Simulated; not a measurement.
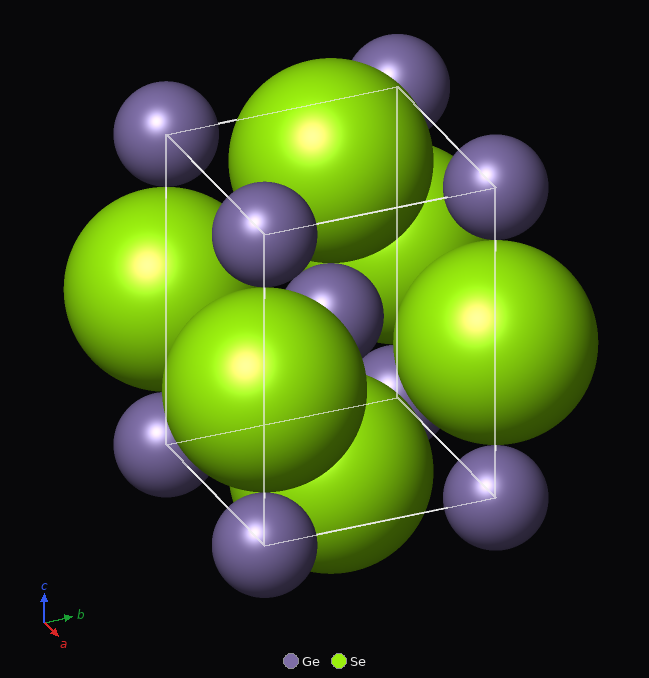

The figure gives a space-filling picture of the atoms, viewed from a general direction. The edges of the conventional unit cell are marked.

GeSe, space group Immm (No. 71), a = 3.87 Å, b = 4.08 Å, c = 5.62 Å, α = 90.00°, β = 90.00°, γ = 90.00°.

Electronic-structure method: DFT, r2SCAN, plane waves, PAW. Parameters: a kinetic-energy cutoff of 500 eV, k-points about 0.25 Å⁻¹ apart, Fermi-Dirac smearing of 0.02 eV, no spin polarisation.

> Is it conducting or gapped at this level?

A metal: bands cross the Fermi level.

> Under what pressure is the structure?

The computed pressure is 0.0 GPa, close to zero. The stress isn't hydrostatic: its largest component is 1.5 GPa in size.

It goes back to a structure type filled with these elements by a generator (whether the compound takes this form wasn't checked). The cell was then strained or its atoms displaced on purpose. It went into a calculation with the program.

Run time: the r2SCAN single point behind this (2 atoms in its input) needed 3.5 s of wall time on 4 threads (processor not recorded). The command was `dft run input.yaml --threads 4 --pin off --max-ram 3686MiB --backend cpu --events-out ev --progress --plain --runs-dir out`. The program was a development build.
